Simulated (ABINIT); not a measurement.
# B (Pm-3m) in ABINIT: settings compared

One crystal, B, is run at these levels: PBE, LDA; tasks: single point.

All numbers are computed with ABINIT 10.8.3 (patched build); they aren't measurements. Logs are shortened: lines on timing, memory, paths and dates and some standing lists are left out, and cuts for length are marked. The log counts tension as positive stress, the text compression.

## 1. The crystal as given

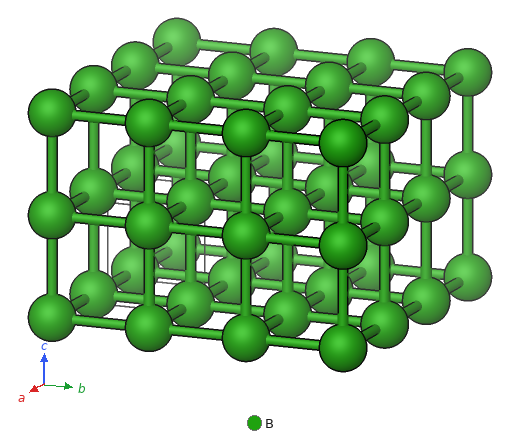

The structure, seen slightly off an axis (boron green).

The cell was built by a generator and needn't be a form met in nature.

## 2. Single point, PBE

Contents of run.abi:

```
# Pseudopotentials
pp_dirpath "./"
pseudos "B.GGA_PBE-JTH.xml"

# Structure
acell 3*1.0 Angstrom
rprim
     1.8852400000     0.0000000000     0.0000000000
     0.0000000000     1.8852400000     0.0000000000
     0.0000000000     0.0000000000     1.8852400000
ntypat 1
znucl 5
natom 1
typat 1
xred
     0.5000000000     0.5000000000     0.5000000000

# Plane-wave basis
ecut 18.0
pawecutdg 36.0
pawxcdev 0

# k points
kptopt 1
ngkpt 14 14 14
nshiftk 1
shiftk 0.0 0.0 0.0

# Exchange and correlation
ixc 11

# Bands and occupations
nband 6
occopt 3
tsmear 0.05 eV

# SCF cycle
nstep 100
tolvrs 1.0e-9

# Output
iomode 3
prtwf 0
prtden 0
prteig 0
prtebands 0
enunit 1
```

Potentials or basis: JTH PAW PBE v2.0.

Command:

```sh
> abinit run.abi > log 2>&1
```

run.abo:

```text
.Version 10.8.3 of ABINIT
 Symmetries : space group Pm -3 m (#221); Bravais cP (primitive cubic)
================================================================================
 Values of the parameters that define the memory need of the present run
     intxc =       0    ionmov =       0      iscf =      17    lmnmax =       8
     lnmax =       4     mgfft =      15  mpssoang =       2    mqgrid =    3001
     natom =       1  nloc_mem =       2    nspden =       1   nspinor =       1
    nsppol =       1      nsym =      48    n1xccc =       1    ntypat =       1
    occopt =       3   xclevel =       2
       mpw =         172          nfft =        3375          nkpt =         120
 PAW method is used; the additional fine FFT grid is defined by:
   mgfftf=        20    nfftf =      8000
================================================================================
================================================================================

--------------------------------------------------------------------------------
------------- Echo of variables that govern the present computation ------------
--------------------------------------------------------------------------------
 -outvars: echo values of preprocessed input variables --------
            acell      1.8897261259E+00  1.8897261259E+00  1.8897261259E+00 Bohr
              amu      1.08110000E+01
             ecut      1.80000000E+01 Hartree
           enunit           1
                       outvar_i_n : Printing only first  50 k-points.
              ixc          11
                       outvar_i_n : Printing only first  50 k-points.
         kptrlatt       14    0    0      0   14    0      0    0   14
          kptrlen      4.98762219E+01
            natom           1
            nband           6
            ngfft          15      15      15
          ngfftdg          20      20      20
             nkpt         120
            nstep         100
             nsym          48
           ntypat           1
                       prtocc : prtvol=0, do not print more k-points.
           occopt           3
        pawecutdg      3.60000000E+01 Hartree
         pawxcdev           0
           prtden           0
        prtebands           0
           prteig           0
            prtwf           0
            rprim      1.8852400000E+00  0.0000000000E+00  0.0000000000E+00
                       0.0000000000E+00  1.8852400000E+00  0.0000000000E+00
                       0.0000000000E+00  0.0000000000E+00  1.8852400000E+00
          spgroup         221
           tolvrs      1.00000000E-09
           tsmear      1.83746611E-03 Hartree
            typat      1
           useylm           1
                       outvars : Printing only first  50 k-points.
           xangst      9.4262000000E-01  9.4262000000E-01  9.4262000000E-01
            xcart      1.7812936408E+00  1.7812936408E+00  1.7812936408E+00
             xred      5.0000000000E-01  5.0000000000E-01  5.0000000000E-01
            znucl        5.00000

================================================================================

 chkinp: Checking input parameters for consistency.

================================================================================
== DATASET  1 ==================================================================

--- !DatasetInfo
iteration_state: {dtset: 1, }
dimensions: {natom: 1, nkpt: 120, mband: 6, nsppol: 1, nspinor: 1, nspden: 1, mpw: 172, }
cutoff_energies: {ecut:  18.0, pawecutdg:  36.0, }
electrons: {nelect:   3.00000000E+00, charge:   0.00000000E+00, occopt:   3.00000000E+00, tsmear:   1.83746611E-03, }
meta: {optdriver: 0, ionmov: 0, optcell: 0, iscf: 17, paral_kgb: 0, }
...

 Exchange-correlation functional for the present dataset will be:
  GGA: Perdew-Burke-Ernzerhof functional - ixc=11
  J.P.Perdew, K.Burke, M.Ernzerhof, PRL 77, 3865 (1996)

 Real(R)+Recip(G) space primitive vectors, cartesian coordinates (Bohr,Bohr^-1):
 R(1)=  3.5625873  0.0000000  0.0000000  G(1)=  0.2806949  0.0000000  0.0000000
 R(2)=  0.0000000  3.5625873  0.0000000  G(2)=  0.0000000  0.2806949  0.0000000
 R(3)=  0.0000000  0.0000000  3.5625873  G(3)=  0.0000000  0.0000000  0.2806949
 Unit cell volume ucvol=  4.5216458E+01 bohr^3
 Angles (23,13,12)=  9.00000000E+01  9.00000000E+01  9.00000000E+01 degrees

 Coarse grid specifications (used for wave-functions):

 getcut: wavevector=  0.0000  0.0000  0.0000  ngfft=  15  15  15
         ecut(hartree)=     18.000   => boxcut(ratio)=   2.05760

 Fine grid specifications (used for densities):

 getcut: wavevector=  0.0000  0.0000  0.0000  ngfft=  20  20  20
         ecut(hartree)=     36.000   => boxcut(ratio)=   2.07849

--- Pseudopotential description ------------------------------------------------
- pspini: atom type   1  psp file is ./B.GGA_PBE-JTH.xml
 Pseudopotential format is: paw10
 basis_size (lnmax)=  4 (lmn_size=  8), orbitals=   0   0   1   1
 Spheres core radius: rc_sph= 1.70616958
 Shapefunction is SIN type: shapef(r)=[sin(pi*r/rshp)/(pi*r/rshp)]**2
 Radius for shape functions =  1.40269776
 Compensation charge density is not taken into account in XC energy/potential

   1.25854815E+01                                ecore*ucvol(ha*bohr**3)
--------------------------------------------------------------------------------

[... 7 lines left out ...]

     iter   Etot(hartree)      deltaE(h)  residm     nres2
 ETOT  1  -2.7929518310914    -2.793E+00 8.408E-01 1.403E-01
 ETOT  2  -2.8211700789382    -2.822E-02 2.491E-02 3.025E-02
 ETOT  3  -2.8211788283879    -8.749E-06 1.344E-02 1.604E-03
 ETOT  4  -2.8211755379096     3.290E-06 3.602E-04 3.122E-05
 ETOT  5  -2.8211761282033    -5.903E-07 1.444E-04 5.148E-07
 ETOT  6  -2.8211761303251    -2.122E-09 2.831E-05 9.226E-09
 ETOT  7  -2.8211761304310    -1.060E-10 2.734E-05 7.870E-11

 At SCF step    7       nres2   =  7.87E-11 < tolvrs=  1.00E-09 =>converged.

 Cartesian components of stress tensor (hartree/bohr^3)
  sigma(1 1)= -2.28267081E-06  sigma(3 2)=  0.00000000E+00
  sigma(2 2)= -2.28267081E-06  sigma(3 1)=  0.00000000E+00
  sigma(3 3)= -2.28267081E-06  sigma(2 1)=  0.00000000E+00

--- !ResultsGS
iteration_state: {dtset: 1, }
comment   : Summary of ground state results
lattice_vectors:
- [  3.5625873,   0.0000000,   0.0000000, ]
- [  0.0000000,   3.5625873,   0.0000000, ]
- [  0.0000000,   0.0000000,   3.5625873, ]
lattice_lengths: [   3.56259,    3.56259,    3.56259, ]
lattice_angles: [ 90.000,  90.000,  90.000, ] # degrees, (23, 13, 12)
lattice_volume:   4.5216458E+01
convergence: {deltae: -1.060E-10, res2:  7.870E-11, residm:  2.734E-05, diffor: null, }
etotal    :  -2.82117613E+00
entropy   :   0.00000000E+00
fermie    :   2.89211381E-01
cartesian_stress_tensor: # hartree/bohr^3
- [ -2.28267081E-06,   0.00000000E+00,   0.00000000E+00, ]
- [  0.00000000E+00,  -2.28267081E-06,   0.00000000E+00, ]
- [  0.00000000E+00,   0.00000000E+00,  -2.28267081E-06, ]
pressure_GPa:   6.7158E-02
xred      :
- [  5.0000E-01,   5.0000E-01,   5.0000E-01,  B]
cartesian_forces: # hartree/bohr
- [ -0.00000000E+00,  -0.00000000E+00,  -0.00000000E+00, ]
force_length_stats: {min:   0.00000000E+00, max:   0.00000000E+00, mean:   0.00000000E+00, }
...

 Integrated electronic density in atomic spheres:
 ------------------------------------------------
 Atom  Sphere_radius  Integrated_density
    1        1.70617          1.78473149

================================================================================

 ----iterations are completed or convergence reached----

 Mean square residual over all n,k,spin=   84.001E-09; max=  27.339E-06
 reduced coordinates (array xred) for    1 atoms
       0.500000000000      0.500000000000      0.500000000000
 rms dE/dt=  0.0000E+00; max dE/dt=  0.0000E+00; dE/dt below (all hartree)
    1       0.000000000000      0.000000000000      0.000000000000

 cartesian coordinates (angstrom) at end:
    1      0.94262000000000     0.94262000000000     0.94262000000000

 cartesian forces (hartree/bohr) at end:
    1     -0.00000000000000    -0.00000000000000    -0.00000000000000
 frms,max,avg= 0.0000000E+00 0.0000000E+00   0.000E+00  0.000E+00  0.000E+00 h/b

 cartesian forces (eV/Angstrom) at end:
    1     -0.00000000000000    -0.00000000000000    -0.00000000000000
 frms,max,avg= 0.0000000E+00 0.0000000E+00   0.000E+00  0.000E+00  0.000E+00 e/A
 length scales=  1.889726125908  1.889726125908  1.889726125908 bohr
              =  1.000000000000  1.000000000000  1.000000000000 angstroms
 Fermi (or HOMO) energy (eV) =   7.86984   Average Vxc (eV)= -12.35209
 Eigenvalues (   eV  ) for nkpt= 120  k points:
 kpt#   1, nband=  6, wtk=  0.00036, kpt=  0.0000  0.0000  0.0000 (reduced coord)
  -7.87118   21.50907   21.50907   21.50907   32.06613   32.06613
 prteigrs : prtvol=0 or 1, do not print more k-points.

--- !EnergyTerms
iteration_state     : {dtset: 1, }
comment             : Components of total free energy in Hartree
kinetic             :  1.68694068875600E+00
hartree             :  3.70757943935803E-02
xc                  : -1.12921881645727E+00
Ewald energy        : -3.58386690582520E+00
psp_core            :  2.78338509324614E-01
local_psp           : -3.75334953091065E-01
PAW spherical_terms :  2.65063896496570E-01
internal            : -2.82100178640277E+00
'-kT*entropy'       : -1.71717191906234E-04
total_energy        : -2.82117350359467E+00
total_energy_eV     : -7.67680418732421E+01
...

--- !EnergyTermsDC
iteration_state     : {dtset: 1, }
comment             : '"Double-counting" decomposition of free energy'
band_energy         :  2.23557166560729E-01
Ewald energy        : -3.58386690582520E+00
psp_core            :  2.78338509324614E-01
xc_dc               :  2.46689217185206E-01
PAW spherical_terms :  1.42775995155152E-02
internal            : -2.82100441323913E+00
'-kT*entropy'       : -1.71717191906234E-04
total_energy_dc     : -2.82117613043104E+00
total_energy_dc_eV  : -7.67681133531011E+01
...

--- !EnergyTermsWithPAWCore
iteration_state     : {dtset: 1, }
comment             : 'Components of total free energy, including PAW core contributions'
Total energy        : -2.48089118670074E+01
Total energy DC     : -2.48089144938438E+01
Total energy (eV)   : -6.75084883155641E+02
Total energy DC (eV): -6.75084954635500E+02
...

 Cartesian components of stress tensor (hartree/bohr^3)
  sigma(1 1)= -2.28267081E-06  sigma(3 2)=  0.00000000E+00
  sigma(2 2)= -2.28267081E-06  sigma(3 1)=  0.00000000E+00
  sigma(3 3)= -2.28267081E-06  sigma(2 1)=  0.00000000E+00

-Cartesian components of stress tensor (GPa)         [Pressure=  6.7158E-02 GPa]
- sigma(1 1)= -6.71584939E-02  sigma(3 2)=  0.00000000E+00
- sigma(2 2)= -6.71584939E-02  sigma(3 1)=  0.00000000E+00
- sigma(3 3)= -6.71584939E-02  sigma(2 1)=  0.00000000E+00

== END DATASET(S) ==============================================================
================================================================================

 -outvars: echo values of variables after computation  --------
            acell      1.8897261259E+00  1.8897261259E+00  1.8897261259E+00 Bohr
           etotal     -2.8211761304E+00
            fcart     -0.0000000000E+00 -0.0000000000E+00 -0.0000000000E+00
            rprim      1.8852400000E+00  0.0000000000E+00  0.0000000000E+00
                       0.0000000000E+00  1.8852400000E+00  0.0000000000E+00
                       0.0000000000E+00  0.0000000000E+00  1.8852400000E+00
           strten     -2.2826708100E-06 -2.2826708100E-06 -2.2826708100E-06
                       0.0000000000E+00  0.0000000000E+00  0.0000000000E+00
           xangst      9.4262000000E-01  9.4262000000E-01  9.4262000000E-01
             xred      5.0000000000E-01  5.0000000000E-01  5.0000000000E-01
 Calculation completed.
```

Wall time 2.3 s (1 thread of Arm Neoverse V2, shared host); peak memory 0.07 GiB.

What came out:

```yaml
Free_energy: -76.7681 eV
Pressure: 0.1 GPa
Band_gap_on_the_k_mesh: none (metal or under the smearing width)
Valence_electrons_inside_the_program's_atomic_spheres: B 1.78 (radii [0.9029] Å)
```

Levels at points of the mesh, in eV from the Fermi level:
| k point | band 1 | band 2 | band 3 | band 4 | band 5 | band 6 |
| --- | --- | --- | --- | --- | --- | --- |
| (0.00, 0.00, 0.00) | -15.74 | 13.64 | 13.64 | 13.64 | 24.20 | 24.20 |
| (0.50, 0.00, 0.00) | -8.19 | -6.18 | 17.51 | 17.51 | 30.00 | 31.57 |
| (0.50, 0.50, 0.00) | -1.91 | -1.91 | 4.33 | 8.23 | 20.66 | 40.35 |
| (0.50, 0.50, 0.50) | 3.45 | 3.45 | 3.45 | 16.67 | 16.67 | 16.67 |

## 3. Single point, LDA

Changes to run.abi since step 2:

```diff
@@ -20,3 +20,2 @@
 pawecutdg 36.0
-pawxcdev 0
 
@@ -29,3 +28,3 @@
 # Exchange and correlation
-ixc 11
+ixc 7
```

Potentials or basis: JTH PAW PBE v2.0.

Command:

```sh
> abinit run.abi > log 2>&1
```

run.abo:

```text
.Version 10.8.3 of ABINIT
 Symmetries : space group Pm -3 m (#221); Bravais cP (primitive cubic)
================================================================================
 Values of the parameters that define the memory need of the present run
     intxc =       0    ionmov =       0      iscf =      17    lmnmax =       8
     lnmax =       4     mgfft =      15  mpssoang =       2    mqgrid =    3001
     natom =       1  nloc_mem =       2    nspden =       1   nspinor =       1
    nsppol =       1      nsym =      48    n1xccc =       1    ntypat =       1
    occopt =       3   xclevel =       1
       mpw =         172          nfft =        3375          nkpt =         120
 PAW method is used; the additional fine FFT grid is defined by:
   mgfftf=        20    nfftf =      8000
================================================================================
================================================================================

--------------------------------------------------------------------------------
------------- Echo of variables that govern the present computation ------------
--------------------------------------------------------------------------------
 -outvars: echo values of preprocessed input variables --------
            acell      1.8897261259E+00  1.8897261259E+00  1.8897261259E+00 Bohr
              amu      1.08110000E+01
             ecut      1.80000000E+01 Hartree
           enunit           1
                       outvar_i_n : Printing only first  50 k-points.
              ixc           7
                       outvar_i_n : Printing only first  50 k-points.
         kptrlatt       14    0    0      0   14    0      0    0   14
[... 180 lines left out ...]
band_energy         :  2.10164088476531E-01
Ewald energy        : -3.58386690582520E+00
psp_core            :  2.78338509324614E-01
xc_dc               :  2.46148568086032E-01
PAW spherical_terms :  1.54275167872294E-02
internal            : -2.83378822315079E+00
'-kT*entropy'       : -1.68454070438856E-04
total_energy_dc     : -2.83395667722123E+00
total_energy_dc_eV  : -7.71158897482438E+01
...

--- !EnergyTermsWithPAWCore
iteration_state     : {dtset: 1, }
comment             : 'Components of total free energy, including PAW core contributions'
Total energy        : -2.45823121069331E+01
Total energy DC     : -2.45823133179059E+01
Total energy (eV)   : -6.68918789561011E+02
Total energy DC (eV): -6.68918822513259E+02
...

 Cartesian components of stress tensor (hartree/bohr^3)
  sigma(1 1)=  2.37846761E-04  sigma(3 2)=  0.00000000E+00
  sigma(2 2)=  2.37846761E-04  sigma(3 1)=  0.00000000E+00
  sigma(3 3)=  2.37846761E-04  sigma(2 1)=  0.00000000E+00

-Cartesian components of stress tensor (GPa)         [Pressure= -6.9977E+00 GPa]
- sigma(1 1)=  6.99769329E+00  sigma(3 2)=  0.00000000E+00
- sigma(2 2)=  6.99769329E+00  sigma(3 1)=  0.00000000E+00
- sigma(3 3)=  6.99769329E+00  sigma(2 1)=  0.00000000E+00

== END DATASET(S) ==============================================================
================================================================================

 -outvars: echo values of variables after computation  --------
            acell      1.8897261259E+00  1.8897261259E+00  1.8897261259E+00 Bohr
           etotal     -2.8339566772E+00
            fcart     -0.0000000000E+00 -0.0000000000E+00 -0.0000000000E+00
            rprim      1.8852400000E+00  0.0000000000E+00  0.0000000000E+00
                       0.0000000000E+00  1.8852400000E+00  0.0000000000E+00
                       0.0000000000E+00  0.0000000000E+00  1.8852400000E+00
           strten      2.3784676054E-04  2.3784676054E-04  2.3784676054E-04
                       0.0000000000E+00  0.0000000000E+00  0.0000000000E+00
           xangst      9.4262000000E-01  9.4262000000E-01  9.4262000000E-01
             xred      5.0000000000E-01  5.0000000000E-01  5.0000000000E-01
 Calculation completed.
```

Wall time 1.8 s (1 thread of Arm Neoverse V2, shared host); peak memory 0.06 GiB.

What came out:

- Free energy: -77.1159 eV
- Pressure: -7.0 GPa
- Band gap on the k mesh: none (metal or under the smearing width)
- Valence electrons inside the program's atomic spheres: B 1.79 (radii [0.9029] Å)

Levels at points of the mesh, in eV from the Fermi level:
```tsv
k point	band 1	band 2	band 3	band 4	band 5	band 6
(0.00, 0.00, 0.00)	-15.59	13.47	13.47	13.47	24.39	24.39
(0.50, 0.00, 0.00)	-8.18	-6.01	17.26	17.26	29.84	31.79
(0.50, 0.50, 0.00)	-1.93	-1.93	4.51	8.32	20.35	40.28
(0.50, 0.50, 0.50)	3.38	3.38	3.38	16.82	16.82	16.82
```

Caveat: the PAW data sets were made with another functional, which shifts forces and pressure a little.
